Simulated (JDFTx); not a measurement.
# Geometry relaxation, with input and output: Al

- system: Al (Pm-3m, 1 atom in the cell)
- method: Kohn-Sham DFT of a periodic cell, PBE, SG15-PBE-1.2, no spin polarisation (JDFTx 1.7.0 (patched build))

The structure was built on a prototype by a generator; it need not be a known phase.

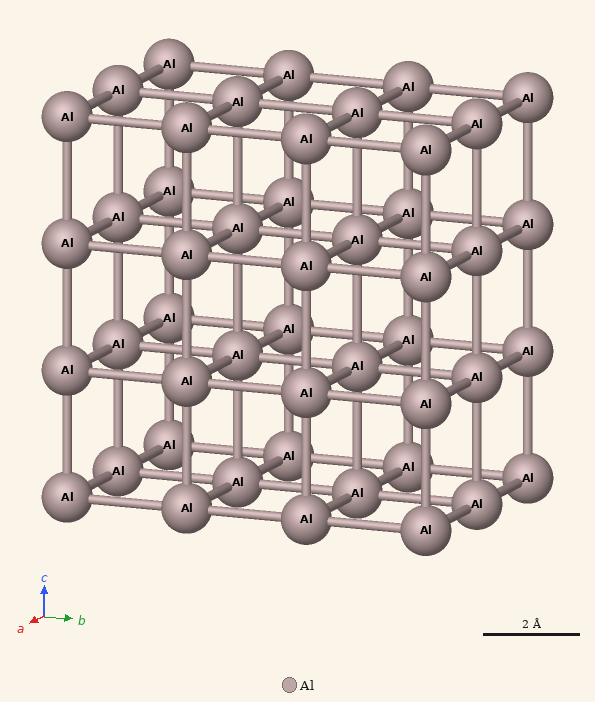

Figure 1. The structure as given in the input (ball-and-stick view of the cell of the calculation, repeated 2 × 3 × 3, seen slightly off an axis).

Input:
```
lattice \
    2.7217600000     0.0000000000     0.0000000000 \
    0.0000000000     2.7217600000     0.0000000000 \
    0.0000000000     0.0000000000     2.7217600000
latt-scale 1.889726124626 1.889726124626 1.889726124626
coords-type Lattice
ion Al     0.0000000000     0.0000000000     0.0000000000 1

ion-species pseudo/Al.upf
elec-cutoff 40
elec-ex-corr gga-PBE
kpoint-folding 5 5 5
elec-smearing Fermi 0.0018374661
elec-n-bands 11
electronic-SCF nIterations 100 energyDiffThreshold 1e-09
electronic-minimize nIterations 30 energyDiffThreshold 1e-7
forces-output-coords Cartesian
lattice-minimize nIterations 40 energyDiffThreshold 1e-6

dump-name run.$VAR
dump End Ecomponents EigStats BandEigs Kpoints Forces Stress ElecDensity KEdensity
```

Machine: 1 thread of Arm Neoverse V2, 24 GiB of memory available, shared host.

Command:
```bash
jdftx -c 1 -i Al.in -o Al.out
```

Output:
```
*************** JDFTx 1.7.0 (patched build) ***************

Input parsed successfully to the following command list (including defaults):
[... the input with its defaults ...]

---------- Setting up symmetries ----------

Found 48 point-group symmetries of the bravais lattice
Found 48 space-group symmetries with basis
Applied RMS atom displacement 0 bohrs to make symmetries exact.

---------- Initializing the Grid ----------
R =
[      5.14338            0            0  ]
[            0      5.14338            0  ]
[            0            0      5.14338  ]
unit cell volume = 136.065
G =
[    1.22161          0          0  ]
[          0    1.22161          0  ]
[          0          0    1.22161  ]
Minimum fftbox size, Smin = [  32  32  32  ]
Chosen fftbox size, S = [  32  32  32  ]

---------- Exchange Correlation functional ----------
Initalized PBE GGA exchange.
Initalized PBE GGA correlation.

---------- Setting up pseudopotentials ----------
Width of ionic core gaussian charges (only for fluid interactions / plotting) set to 0

Reading pseudopotential file 'pseudo/Al.upf':
  'Al' pseudopotential, 'PBE' functional
  Generated using ONCVPSP code by D. R. Hamann
  11 valence electrons, 0 orbitals, 4 projectors, 602 radial grid points, with lMax = 1
  Core radius for overlap checks: 2.11 bohrs.

Initialized 1 species with 1 total atoms.

Folded 1 k-points by 5x5x5 to 125 k-points.

---------- Setting up k-points, bands, fillings ----------
Reduced to 10 k-points under symmetry.
Computing the number of bands and number of electrons
Calculating initial fillings.
nElectrons:  11.000000   nBands: 11   nStates: 10

----- Setting up reduced wavefunction bases (one per k-point) -----
average nbasis = 1643.624 , ideal nbasis = 1644.107

---------- Setting up ewald sum ----------
Optimum gaussian width for ewald sums = 2.051912 bohr.
Real space sum over 1331 unit cells with max indices [  5  5  5  ]
Reciprocal space sum over 1331 terms with max indices [  5  5  5  ]

---------- Allocating electronic variables ----------
Initializing wave functions:  (No orbitals for LCAO)  bandwidth-limited random numbers

--------- Lattice Minimization ---------

Setting the auxilliary hamiltonian equal to the subspace hamiltonian.

-------- Electronic minimization -----------
Will mix electronic density at each iteration.
	FillingsUpdate:  mu: +0.885720903  nElectrons: 11.000000
	FillingsUpdate:  mu: -0.151278009  nElectrons: 11.000000
SCF: Cycle:  0   F: -64.721324878731778   dF: -3.377e+01   |Residual|: 2.827e+00   |deigs|: 3.152e+00
	FillingsUpdate:  mu: -0.165359325  nElectrons: 11.000000
SCF: Cycle:  1   F: -67.029609958304434   dF: -2.308e+00   |Residual|: 2.574e+00   |deigs|: 4.350e-01
	FillingsUpdate:  mu: +0.231606189  nElectrons: 11.000000
SCF: Cycle:  2   F: -69.080839563976866   dF: -2.051e+00   |Residual|: 4.687e-01   |deigs|: 1.392e+00
	FillingsUpdate:  mu: +0.304671264  nElectrons: 11.000000
SCF: Cycle:  3   F: -69.161119999106816   dF: -8.028e-02   |Residual|: 4.746e-01   |deigs|: 4.651e-01
	FillingsUpdate:  mu: +0.303721082  nElectrons: 11.000000
SCF: Cycle:  4   F: -69.177742728991504   dF: -1.662e-02   |Residual|: 2.587e-01   |deigs|: 4.435e-02
	FillingsUpdate:  mu: +0.289126813  nElectrons: 11.000000
SCF: Cycle:  5   F: -69.193119040954812   dF: -1.538e-02   |Residual|: 1.092e-01   |deigs|: 1.392e-01
	FillingsUpdate:  mu: +0.289087116  nElectrons: 11.000000
SCF: Cycle:  6   F: -69.192549713611285   dF: +5.693e-04   |Residual|: 1.239e-01   |deigs|: 2.168e-03
	FillingsUpdate:  mu: +0.291008919  nElectrons: 11.000000
SCF: Cycle:  7   F: -69.194239694804210   dF: -1.690e-03   |Residual|: 2.184e-02   |deigs|: 3.676e-02
	FillingsUpdate:  mu: +0.291534821  nElectrons: 11.000000
SCF: Cycle:  8   F: -69.194209784472676   dF: +2.991e-05   |Residual|: 2.609e-02   |deigs|: 4.816e-03
	FillingsUpdate:  mu: +0.291303696  nElectrons: 11.000000
SCF: Cycle:  9   F: -69.194251025039492   dF: -4.124e-05   |Residual|: 4.354e-03   |deigs|: 6.584e-03
	FillingsUpdate:  mu: +0.291283558  nElectrons: 11.000000
SCF: Cycle: 10   F: -69.194249367415026   dF: +1.658e-06   |Residual|: 5.726e-03   |deigs|: 6.025e-04
	FillingsUpdate:  mu: +0.291295385  nElectrons: 11.000000
SCF: Cycle: 11   F: -69.194250452179475   dF: -1.085e-06   |Residual|: 3.972e-03   |deigs|: 3.717e-04
	FillingsUpdate:  mu: +0.291298381  nElectrons: 11.000000
SCF: Cycle: 12   F: -69.194250824303580   dF: -3.721e-07   |Residual|: 3.407e-03   |deigs|: 6.019e-05
	FillingsUpdate:  mu: +0.291310908  nElectrons: 11.000000
SCF: Cycle: 13   F: -69.194251377205916   dF: -5.529e-07   |Residual|: 2.208e-03   |deigs|: 2.220e-04
	FillingsUpdate:  mu: +0.291325829  nElectrons: 11.000000
SCF: Cycle: 14   F: -69.194251774979151   dF: -3.978e-07   |Residual|: 6.657e-04   |deigs|: 2.904e-04
	FillingsUpdate:  mu: +0.291328510  nElectrons: 11.000000
SCF: Cycle: 15   F: -69.194251800352674   dF: -2.537e-08   |Residual|: 4.164e-04   |deigs|: 4.943e-05
	FillingsUpdate:  mu: +0.291333636  nElectrons: 11.000000
SCF: Cycle: 16   F: -69.194251823010887   dF: -2.266e-08   |Residual|: 3.126e-05   |deigs|: 8.992e-05
	FillingsUpdate:  mu: +0.291333391  nElectrons: 11.000000
SCF: Cycle: 17   F: -69.194251824403395   dF: -1.393e-09   |Residual|: 2.992e-05   |deigs|: 1.543e-06
	FillingsUpdate:  mu: +0.291333029  nElectrons: 11.000000
SCF: Cycle: 18   F: -69.194251824620693   dF: -2.173e-10   |Residual|: 8.887e-06   |deigs|: 7.201e-06
	FillingsUpdate:  mu: +0.291333096  nElectrons: 11.000000
SCF: Cycle: 19   F: -69.194251824646685   dF: -2.599e-11   |Residual|: 1.145e-05   |deigs|: 6.903e-07
SCF: Converged (|Delta E|<1.000000e-09 for 2 iters).

Setting wave functions to eigenvectors of Hamiltonian
# Lattice vectors:
R =
[      5.14338            0            0  ]
[            0      5.14338            0  ]
[            0            0      5.14338  ]
unit cell volume = 136.065

# Strain tensor in Cartesian coordinates:
[            0            0            0  ]
[            0            0            0  ]
[            0            0            0  ]

# Stress tensor in Cartesian coordinates [Eh/a0^3]:
[  4.17871e-06            0            0  ]
[            0  4.17871e-06            0  ]
[            0            0  4.17871e-06  ]

# Ionic positions in lattice coordinates:
ion Al   0.000000000000000   0.000000000000000   0.000000000000000 1

# Forces in Cartesian coordinates:
force Al   0.000000000000000  -0.000000000000000  -0.000000000000000 1

# Energy components:
   Eewald =      -33.3742529043545773
       EH =       19.1572810327393412
     Eloc =      -61.5148966862603146
      Enl =      -15.1231236801721245
      Exc =       -7.7893702960428222
       KE =       29.4503254160247430
-------------------------------------
     Etot =      -69.1940371180657507
       TS =        0.0002147065809373
-------------------------------------
        F =      -69.1942518246466847

LatticeMinimize: Iter:   0  F: -69.194251824646685  |grad|_K:  1.915e-04

-------- Electronic minimization -----------
Will mix electronic density at each iteration.
	FillingsUpdate:  mu: +0.291333096  nElectrons: 11.000000
	FillingsUpdate:  mu: +0.291362520  nElectrons: 11.000000
SCF: Cycle:  0   F: -69.194251857283049   dF: -3.890e-08   |Residual|: 1.761e-04   |deigs|: 2.589e-08
	FillingsUpdate:  mu: +0.291360490  nElectrons: 11.000000
SCF: Cycle:  1   F: -69.194251862998939   dF: -5.716e-09   |Residual|: 7.965e-05   |deigs|: 3.243e-05
	FillingsUpdate:  mu: +0.291358488  nElectrons: 11.000000
SCF: Cycle:  2   F: -69.194251864010269   dF: -1.011e-09   |Residual|: 4.636e-06   |deigs|: 2.681e-05
	FillingsUpdate:  mu: +0.291358487  nElectrons: 11.000000
SCF: Cycle:  3   F: -69.194251864045128   dF: -3.486e-11   |Residual|: 2.153e-06   |deigs|: 9.295e-07
	FillingsUpdate:  mu: +0.291358418  nElectrons: 11.000000
SCF: Cycle:  4   F: -69.194251864051381   dF: -6.253e-12   |Residual|: 7.618e-07   |deigs|: 1.269e-07
SCF: Converged (|Delta E|<1.000000e-09 for 2 iters).

Setting wave functions to eigenvectors of Hamiltonian
LatticeMinimize: 	Wolfe criterion not satisfied: alpha: 1  (E-E0)/|gdotd0|: -1.07485  gdotd/gdotd0: 1.05688 (taking cubic step)

-------- Electronic minimization -----------
Will mix electronic density at each iteration.
	FillingsUpdate:  mu: +0.291358418  nElectrons: 11.000000
	FillingsUpdate:  mu: +0.291405871  nElectrons: 11.000000
SCF: Cycle:  0   F: -69.194251907204404   dF: -1.005e-07   |Residual|: 2.862e-04   |deigs|: 1.357e-08
	FillingsUpdate:  mu: +0.291402534  nElectrons: 11.000000
SCF: Cycle:  1   F: -69.194251921516241   dF: -1.431e-08   |Residual|: 1.280e-04   |deigs|: 5.265e-05
	FillingsUpdate:  mu: +0.291399278  nElectrons: 11.000000
SCF: Cycle:  2   F: -69.194251924273274   dF: -2.757e-09   |Residual|: 9.121e-06   |deigs|: 4.321e-05
	FillingsUpdate:  mu: +0.291399289  nElectrons: 11.000000
SCF: Cycle:  3   F: -69.194251924366540   dF: -9.327e-11   |Residual|: 3.554e-06   |deigs|: 1.803e-06
	FillingsUpdate:  mu: +0.291399084  nElectrons: 11.000000
SCF: Cycle:  4   F: -69.194251924378833   dF: -1.229e-11   |Residual|: 1.496e-06   |deigs|: 3.056e-07
SCF: Converged (|Delta E|<1.000000e-09 for 2 iters).

Setting wave functions to eigenvectors of Hamiltonian
LatticeMinimize: 	Wolfe criterion not satisfied: alpha: 2.59054  (E-E0)/|gdotd0|: -2.72041  gdotd/gdotd0: 1.00881 (taking cubic step)

-------- Electronic minimization -----------
Will mix electronic density at each iteration.
	FillingsUpdate:  mu: +0.291399084  nElectrons: 11.000000
	FillingsUpdate:  mu: +0.291494086  nElectrons: 11.000000
SCF: Cycle:  0   F: -69.194251970102471   dF: -4.046e-07   |Residual|: 5.927e-04   |deigs|: 3.610e-08
	FillingsUpdate:  mu: +0.291486848  nElectrons: 11.000000
SCF: Cycle:  1   F: -69.194252024411185   dF: -5.431e-08   |Residual|: 2.543e-04   |deigs|: 1.090e-04
	FillingsUpdate:  mu: +0.291480970  nElectrons: 11.000000
SCF: Cycle:  2   F: -69.194252036071859   dF: -1.166e-08   |Residual|: 2.139e-05   |deigs|: 8.231e-05
	FillingsUpdate:  mu: +0.291480979  nElectrons: 11.000000
SCF: Cycle:  3   F: -69.194252036457414   dF: -3.856e-10   |Residual|: 9.244e-06   |deigs|: 3.496e-06
	FillingsUpdate:  mu: +0.291480437  nElectrons: 11.000000
SCF: Cycle:  4   F: -69.194252036502036   dF: -4.462e-11   |Residual|: 1.862e-06   |deigs|: 2.183e-06
SCF: Converged (|Delta E|<1.000000e-09 for 2 iters).

Setting wave functions to eigenvectors of Hamiltonian
LatticeMinimize: 	Wolfe criterion not satisfied: alpha: 5.77163  (E-E0)/|gdotd0|: -5.77881  gdotd/gdotd0: 0.937324 (taking cubic step)

-------- Electronic minimization -----------
Will mix electronic density at each iteration.
	FillingsUpdate:  mu: +0.291480437  nElectrons: 11.000000
	FillingsUpdate:  mu: +0.291670616  nElectrons: 11.000000
SCF: Cycle:  0   F: -69.194251960748289   dF: -1.622e-06   |Residual|: 1.190e-03   |deigs|: 1.432e-07
	FillingsUpdate:  mu: +0.291655994  nElectrons: 11.000000
SCF: Cycle:  1   F: -69.194252178284302   dF: -2.175e-07   |Residual|: 5.085e-04   |deigs|: 2.189e-04
	FillingsUpdate:  mu: +0.291644326  nElectrons: 11.000000
SCF: Cycle:  2   F: -69.194252224827807   dF: -4.654e-08   |Residual|: 4.261e-05   |deigs|: 1.640e-04
	FillingsUpdate:  mu: +0.291644334  nElectrons: 11.000000
SCF: Cycle:  3   F: -69.194252226417319   dF: -1.590e-09   |Residual|: 2.011e-05   |deigs|: 6.479e-06
	FillingsUpdate:  mu: +0.291643307  nElectrons: 11.000000
SCF: Cycle:  4   F: -69.194252226585036   dF: -1.677e-10   |Residual|: 4.667e-06   |deigs|: 4.269e-06
	FillingsUpdate:  mu: +0.291643386  nElectrons: 11.000000
SCF: Cycle:  5   F: -69.194252226612846   dF: -2.781e-11   |Residual|: 2.273e-06   |deigs|: 1.850e-06
SCF: Converged (|Delta E|<1.000000e-09 for 2 iters).

Setting wave functions to eigenvectors of Hamiltonian
# Lattice vectors:
R =
[      5.14204            0            0  ]
[            0      5.14204            0  ]
[            0            0      5.14204  ]
unit cell volume = 135.958

# Strain tensor in Cartesian coordinates:
[ -0.000260767            0            0  ]
[            0 -0.000260767            0  ]
[            0            0 -0.000260767  ]

# Stress tensor in Cartesian coordinates [Eh/a0^3]:
[  3.03933e-06            0            0  ]
[            0  3.03933e-06            0  ]
[            0            0  3.03933e-06  ]

# Ionic positions in lattice coordinates:
ion Al   0.000000000000000   0.000000000000000   0.000000000000000 1

# Forces in Cartesian coordinates:
force Al  -0.000000000000000  -0.000000000000000  -0.000000000000000 1

# Energy components:
   Eewald =      -33.3829580647419348
       EH =       19.1523075498601436
     Eloc =      -61.5015325918856206
      Enl =      -15.1233486386548517
      Exc =       -7.7895692045837004
       KE =       29.4510634499834758
-------------------------------------
     Etot =      -69.1940375000224748
       TS =        0.0002147265903677
-------------------------------------
        F =      -69.1942522266128464

LatticeMinimize: Iter:   1  F: -69.194252226612846  |grad|_K:  1.392e-04  alpha:  1.213e+01  linmin: -1.000e+00

-------- Electronic minimization -----------
Will mix electronic density at each iteration.
	FillingsUpdate:  mu: +0.291643386  nElectrons: 11.000000
	FillingsUpdate:  mu: +0.292573690  nElectrons: 11.000000
SCF: Cycle:  0   F: -69.194248141839580   dF: -4.080e-05   |Residual|: 5.846e-03   |deigs|: 3.553e-06
	FillingsUpdate:  mu: +0.292503868  nElectrons: 11.000000
SCF: Cycle:  1   F: -69.194251401842166   dF: -3.260e-06   |Residual|: 2.500e-03   |deigs|: 1.050e-03
	FillingsUpdate:  mu: +0.292446039  nElectrons: 11.000000
SCF: Cycle:  2   F: -69.194252473951536   dF: -1.072e-06   |Residual|: 2.807e-04   |deigs|: 8.135e-04
	FillingsUpdate:  mu: +0.292446395  nElectrons: 11.000000
SCF: Cycle:  3   F: -69.194252496764847   dF: -2.281e-08   |Residual|: 1.346e-04   |deigs|: 3.334e-05
	FillingsUpdate:  mu: +0.292439373  nElectrons: 11.000000
SCF: Cycle:  4   F: -69.194252497269133   dF: -5.043e-10   |Residual|: 1.278e-04   |deigs|: 5.636e-05
	FillingsUpdate:  mu: +0.292441026  nElectrons: 11.000000
SCF: Cycle:  5   F: -69.194252499138912   dF: -1.870e-09   |Residual|: 1.651e-05   |deigs|: 3.305e-05
	FillingsUpdate:  mu: +0.292441019  nElectrons: 11.000000
SCF: Cycle:  6   F: -69.194252499184927   dF: -4.601e-11   |Residual|: 2.237e-06   |deigs|: 4.303e-06
	FillingsUpdate:  mu: +0.292440913  nElectrons: 11.000000
SCF: Cycle:  7   F: -69.194252499190966   dF: -6.040e-12   |Residual|: 4.616e-06   |deigs|: 5.666e-07
SCF: Converged (|Delta E|<1.000000e-09 for 2 iters).

Setting wave functions to eigenvectors of Hamiltonian
# Lattice vectors:
R =
[       5.1386            0            0  ]
[            0       5.1386            0  ]
[            0            0       5.1386  ]
unit cell volume = 135.686

# Strain tensor in Cartesian coordinates:
[ -0.000929034            0            0  ]
[            0 -0.000929034            0  ]
[            0            0 -0.000929034  ]

# Stress tensor in Cartesian coordinates [Eh/a0^3]:
[ -1.06996e-06            0            0  ]
[            0 -1.06996e-06            0  ]
[            0            0 -1.06996e-06  ]

# Ionic positions in lattice coordinates:
ion Al   0.000000000000000   0.000000000000000   0.000000000000000 1

# Forces in Cartesian coordinates:
force Al  -0.000000000000000   0.000000000000000   0.000000000000000 1

# Energy components:
   Eewald =      -33.4052875619978451
       EH =       19.1395195728989513
     Eloc =      -61.4672029628242740
      Enl =      -15.1239081621027989
      Exc =       -7.7900743744800156
       KE =       29.4529157683308682
-------------------------------------
     Etot =      -69.1940377201751033
       TS =        0.0002147790158590
-------------------------------------
        F =      -69.1942524991909664

LatticeMinimize: Iter:   2  F: -69.194252499190966  |grad|_K:  4.889e-05  alpha:  1.000e+00  linmin:  1.000e+00
LatticeMinimize: Converged (|Delta F|<1.000000e-06 for 2 iters).

Dumping 'run.eigStats' ...
	eMin: -3.495156 at state 0 ( [ +0.000000 +0.000000 +0.000000 ] spin 0 )
	HOMO: +0.290804 at state 5 ( [ +0.000000 +0.400000 +0.400000 ] spin 0 )
	mu  : +0.292441
	LUMO: +0.316637 at state 8 ( [ +0.200000 +0.400000 +0.400000 ] spin 0 )
	eMax: +0.985007 at state 1 ( [ +0.000000 +0.000000 +0.200000 ] spin 0 )
	HOMO-LUMO gap: +0.025833
	Optical gap  : +0.049415 at state 5 ( [ +0.000000 +0.400000 +0.400000 ] spin 0 )
Done!
```

Trajectory as extended XYZ (Å, eV, eV/Å), 3 frames, from step=0 to step=2:
```
1
Lattice="2.7218 0.0000 0.0000 0.0000 2.7218 0.0000 0.0000 0.0000 2.7218" Properties=species:S:1:pos:R:3:forces:R:3 step=0 energy=-1882.87151
Al    0.0000    0.0000    0.0000    0.0000   0.0000   0.0000
1
Lattice="2.7211 0.0000 0.0000 0.0000 2.7211 0.0000 0.0000 0.0000 2.7211" Properties=species:S:1:pos:R:3:forces:R:3 step=1 energy=-1882.87152
Al    0.0000    0.0000    0.0000    0.0000   0.0000   0.0000
1
Lattice="2.7192 0.0000 0.0000 0.0000 2.7192 0.0000 0.0000 0.0000 2.7192" Properties=species:S:1:pos:R:3:forces:R:3 step=2 energy=-1882.87153
Al    0.0000    0.0000    0.0000    0.0000   0.0000   0.0000
```

Key numbers:

- outcome: converged
- space group (tolerance 0.01 Å): Pm-3m (221)
- electrons treated: 11
- free energy: −1882.8715 eV
- Fermi energy: 7.958 eV
- gap on the k-point mesh: none (metallic)
- pressure: 0.03 GPa
- final volume: 20.11 Å³
- largest force (length of the vector) at the end: under 0.001 eV/Å
- final cell: a = 2.719 Å, b = 2.719 Å, c = 2.719 Å, α = 90.00°, β = 90.00°, γ = 90.00°
- wall time: 11 s
- peak memory: 0.05 GiB

Remarks:

Points of doubt noted for this run: coarse mesh.
